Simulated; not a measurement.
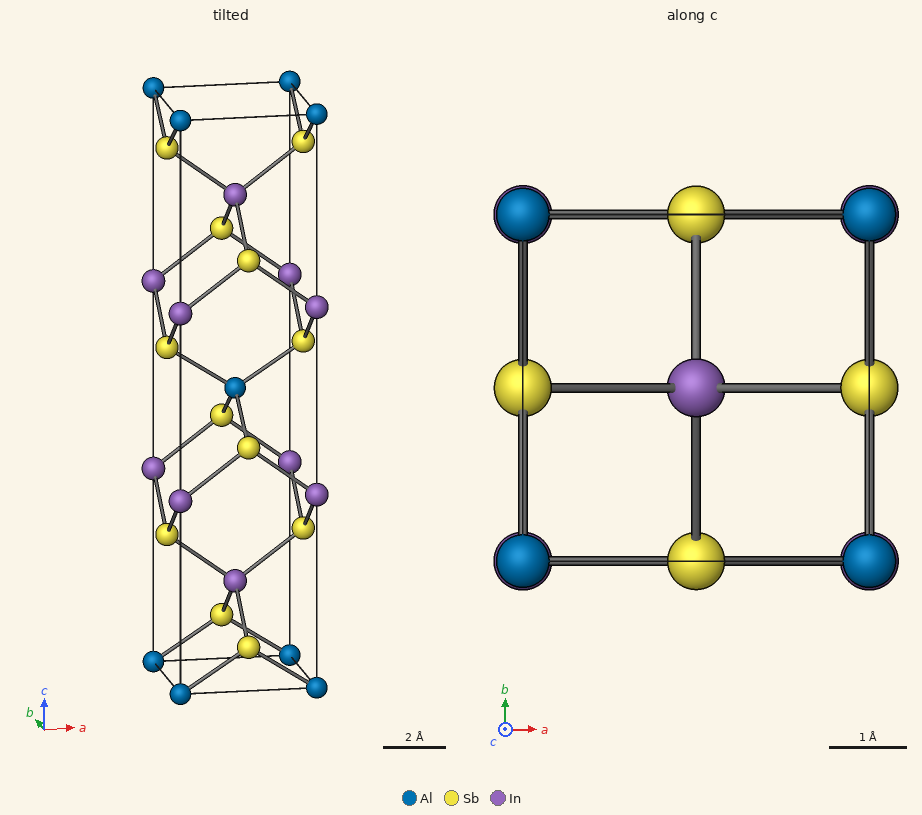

An orthographic ball-and-stick view of the structure, slightly off an axis and along the c axis. The lines enclose the conventional unit cell; boundary atoms appear with their images.

AlIn₂Sb₃, space group I-4m2 (No. 119), a = 4.54 Å, b = 4.54 Å, c = 19.30 Å, α = 90.00°, β = 90.00°, γ = 90.00°.

The numbers come from difference of finished runs, DFT, HSE06, plane waves, PAW, using cutoff 420 eV.

Question: What is the band gap, if any?

Answer: A semiconductor at this level, with a gap of 0.85 eV.

The cell started as a structure type filled with these elements by a generator (whether the compound takes this form wasn't checked). Earlier steps of the study, as a rule a relaxation of our own, may have changed the cell and positions, so they can lie some per cent off the listed ones. It went into a calculation with the program.
